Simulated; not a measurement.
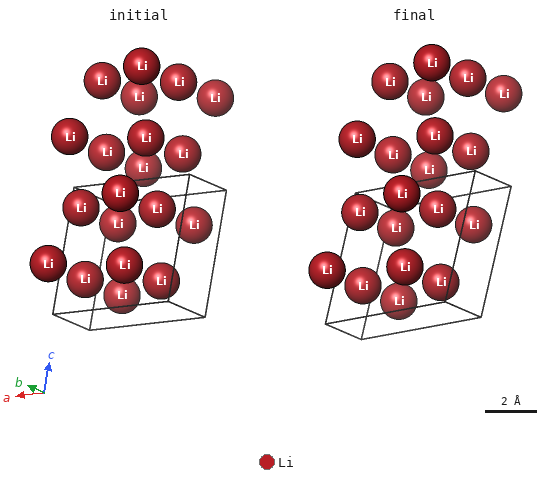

The structure of solid Li (a generated structure, set up in C2/m) before (left) and after (right) a relaxation, at one scale.

Style: spheres-only. Shown: the conventional cell (2 times the calculation's cell), repeated 1 × 2 × 2 with one cell outlined, from a free direction. Lengths and directions refer to the drawn axes.

The calculation used DFT PBE, scalar-relativistic, plane waves, PAW.

The input:
```yaml
crystal:
  lattice:
    - [2.5418758812, -1.5931005822, 0.0]
    - [2.5418758812, 1.5931005822, 0.0]
    - [-0.9405389447, 0.0, 5.0129462753]
  atoms:
    - { symbol: Li, position: [0.2343314789, 0.2343314789, 0.7495142994] }
    - { symbol: Li, position: [0.7656685211, 0.7656685211, 0.2504857006] }
basis:
  ecutwfc: 420
kpoints:
  mp_grid: { grid: [20, 20, 12] }
hamiltonian:
  xc: pbe
scf:
  occupations: { method: gaussian, width: 0.1 }
output:
  forces: true
  stress: true
  eigenvalues: true
  write_density: true
  write_potential: true
  elf: true
  volumetric_format: npy
relax:
  adjacent_minimum: "off"
  f_tol: 0.01
  max_steps: 80
  cell: { stress_tol: 0.05 }
```

Launched with:
```bash
dft run input.yaml --threads 1 --pin off --max-ram 2560MiB --backend cpu --events-out ev --progress --plain --runs-dir out
```

Summarise the run.

Answer. The run was cut off at its time limit before the relaxation converged, so the last structure is only a point on the way. Over 7 accepted moves (11 points after the start) the energy falls by 3.1 meV per cell of the calculation. The largest force component goes from 0.0083 to 0.0014 eV/Å. Pressure: −0.05 GPa at the start and −0.27 GPa at the end. The line search rejected the trial steps at points 2, 3, 5, 10 of the run, counted from 0. The largest moves relative to the cell, 0.086 Å, are those of Li1 and Li2. Li1 goes along +a. The drawn cell changes as follows: a 5.084 → 5.286 Å (+4.0 %), b 3.186 → 3.101 Å (−2.7 %), c 5.100 → 5.300 Å (+3.9 %), β 100.6° → 108.3°; the volume changes by +1.6 %. Some distances before and after: Li1–Li2 3.359 → 3.095 Å, Li1–Li1 3.186 → 3.101 Å, Li1–Li2 (another image) 2.990 → 3.071 Å, Li1–Li1 (another image) 3.000 → 3.064 Å. The space group stays C2/m (No. 12). The run took 4.9 min on 1 thread of Intel(R) Xeon(R) Platinum 8175M CPU @ 2.50GHz (Skylake/Cascade Lake), with other jobs on the host, peak memory 0.79 GiB.
